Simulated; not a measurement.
HfSi3O8

The calculation's input:

```
crystal:
  lattice:
    - [4.8702156845, 0.1613855609, -0.0274224236]
    - [0.1631602789, 4.3321731153, 0.2930469883]
    - [-0.8650350669, 0.2674049619, 5.2432215939]
  atoms:
    - { symbol: Hf, position: [0.3015020178, 0.4513604655, 0.7197010355] }
    - { symbol: Si, position: [0.7816501707, 0.9268022481, 0.8179305266] }
    - { symbol: Si, position: [0.7328178239, 0.5176577973, 0.3397149052] }
    - { symbol: Si, position: [0.258322208, 0.0842579005, 0.2122708688] }
    - { symbol: O, position: [0.44977406, 0.8507160955, 0.8060080411] }
    - { symbol: O, position: [0.6411626022, 0.2627947962, 0.5899649596] }
    - { symbol: O, position: [0.5085520839, 0.3002611882, 0.1185945882] }
    - { symbol: O, position: [0.4170558741, 0.7509498463, 0.3436039134] }
    - { symbol: O, position: [0.0749741432, 0.2592407401, 0.3976638654] }
    - { symbol: O, position: [0.8687066783, 0.7274590854, 0.1164617025] }
    - { symbol: O, position: [0.9157292673, 0.7133546862, 0.611823417] }
    - { symbol: O, position: [0.0497530707, 0.1551451506, 0.9262621764] }
kpoints:
  mp_grid: { grid: [6, 6, 6] }
  band_path:
    path:
      - [0.0, 0.0, 0.0]
      - [-0.5, 0.0, 0.0]
      - [0.0, 0.5, 0.0]
      - [0.0, 0.0, -0.5]
      - [0.5, -0.5, -0.5]
      - [0.0, -0.5, -0.5]
      - [0.5, 0.0, -0.5]
      - [-0.5, -0.5, 0.0]
      - [0.125, 0.354167, -0.0625]
      - [0.3333333333, -0.5, -0.1666666667]
    npoints: 1
hamiltonian:
  xc: r2scan
scf:
  occupations: { method: fixed }
  n_extra_bands: 7
output:
  forces: true
  stress: true
  eigenvalues: true
  write_density: true
  write_potential: true
  elf: true
  volumetric_format: npy
```

Below, planes, directions and counts refer to the conventional cell (a = 4.35 Å, b = 4.87 Å, c = 5.32 Å, α = 99.58°, β = 96.34°, γ = 94.02°).

Space group P1; a cell that goes back to a database of computed crystals (as listed there, or changed since), not necessarily the ambient phase; started from the monoclinic host prototype, which need not be the ambient phase.

Computed with DFT, r2SCAN, plane waves, PAW.

Question: What will maps of the valence pseudo-density and electron localisation function show?

Answer: Si–O (1.76 Å): ρ at the midpoint is about 0.95 e/Å³; the ELF peaks at about 0.85 between the atoms.

Question: Does the calculation make it a metal, or give it a gap?

Answer: It is gapped, with a Kohn–Sham gap of 5.0 eV on the k-point mesh, an upper bound to the gap of this method.

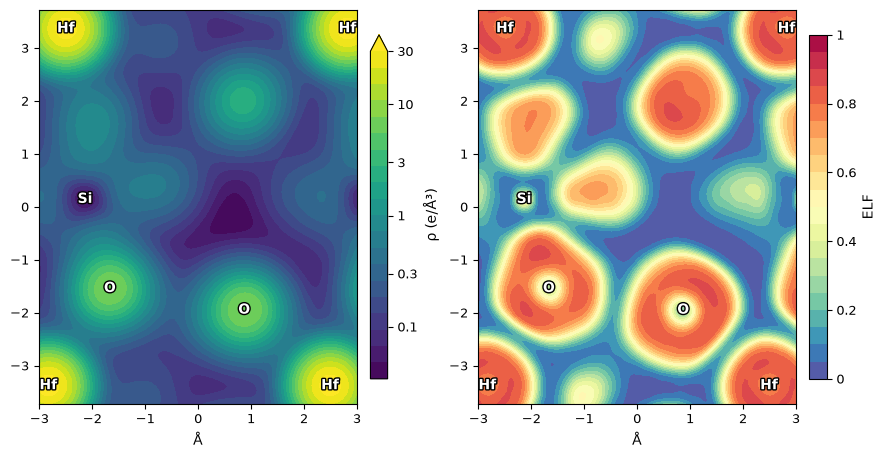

Computed valence pseudo-density and electron localisation function on the (110) plane of the conventional cell, in this order. Atoms just off the plane (O, 0.6 Å away) can leave unmarked features too.

Core electrons are frozen (PAW), and the valence fields are smoothed inside the atomic spheres.

Cost: the r2SCAN single point behind this (12 atoms in its input) took 17 s (wall time) on one NVIDIA H100 GPU, with 2 threads of AMD EPYC 7R13 (Zen 3). The machine was shared with other jobs. The program was a development build.
